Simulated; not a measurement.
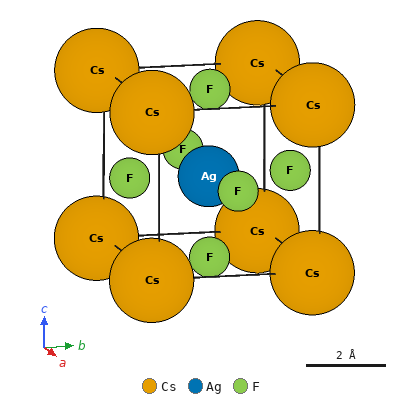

A spheres-only rendering, viewed slightly off an axis. Lines trace the edges of the simulation cell.

```xyz
5
Lattice="4.4275 -0.0722 0.0151 -0.0722 4.3471 -0.0999 0.0151 -0.0999 4.4095" Properties=species:S:1:pos:R:3 pbc="T T T"
Cs    4.2036    4.0364    4.2608
Ag    2.3476    1.9452    2.0584
F    -0.0147    2.0837    2.1689
F     2.2467    4.1762    2.0432
F     2.0885    2.0197    4.2691
```

The calculation used an electronic-structure code, DFT, PAW plane waves, PBEsol, with plane-wave cutoff 420 eV, Brillouin-zone sampling on a 4×4×4 mesh, Fermi-Dirac smearing of 0.017 eV, no spin polarisation.

Q: How charged are the atoms, by the Bader scheme?

A: Cs +0.90 e; Ag +1.14 e; F -0.68 e.

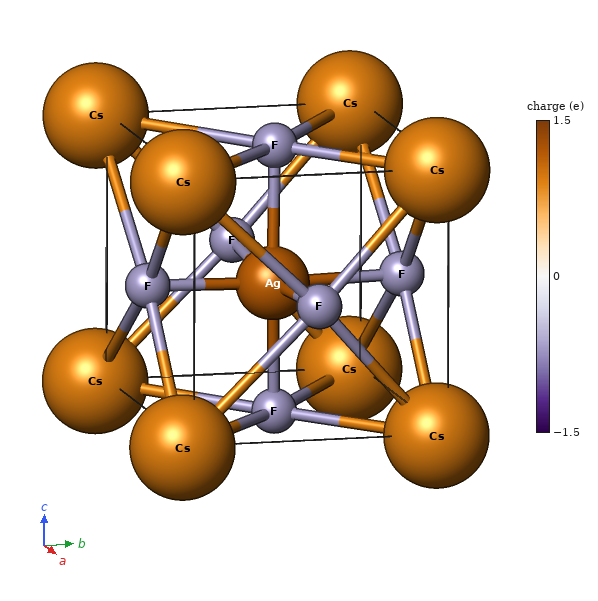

The atoms coloured by those charges.

Provenance: a generated cell, made by putting these elements into a known structure type (the compound may or may not exist in this form), with the atoms shaken; not relaxed. It was run through an electronic-structure code as a DFT input.

At this level of theory the cell isn't at rest (force components up to 1.7 eV/Å), so its distances can differ from those at equilibrium, the more so the softer the solid.

Cost: the run behind this (5 atoms in its input) took 36 s (wall time) on one thread (processor not recorded). The program was a development build.
